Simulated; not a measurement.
Structure of Ba:

```
Ba
1.0
     4.47796    0.00000    0.00000
    -2.23898    3.87802    0.00000
     0.00000    0.00000    7.31399
Ba
2
Direct
  0.33333 0.66667 0.75000
  0.66667 0.33333 0.25000
```

Basis of the simulation: the end point of a relaxation at fixed volume with DFT PBE, spin-orbit coupling, plane waves, PAW; the starting structure was generated, so it need not be a known form of this composition.

Where will the first 4 clear peaks of its X-ray PDF lie (peak width σ = 0.12 Å), and from which pairs do they come?

1. 4.48 Å: Ba–Ba at 4.48 Å
2. 6.33 Å: Ba–Ba at 6.33 Å
3. 7.31 Å: Ba–Ba at 7.31 Å
4. 7.76 Å: Ba–Ba at 7.76 Å

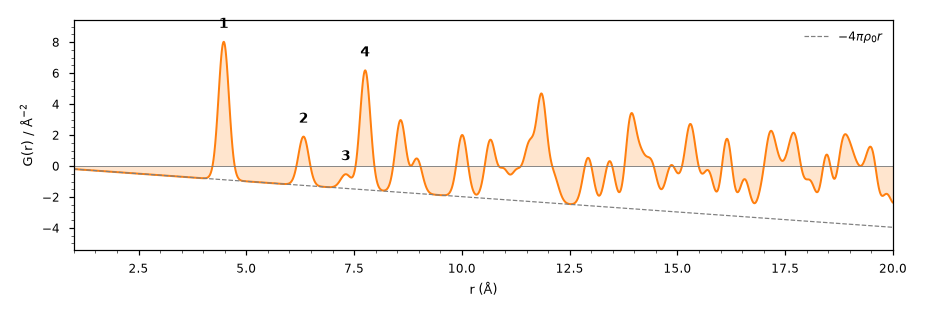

Simulated X-ray pair distribution function, G(r) = R(r)/r − 4πρ₀r, summed over the atomic distances of the structure with each pair weighted by the product of the atomic numbers (X-ray weights at Q = 0); every distance is a Gaussian of σ = 0.12 Å.

Timing: the PBE fixed-volume relaxation with spin-orbit coupling behind this (2 atoms in its input) needed 32 s on 4 threads (processor not recorded). The program was a development build.
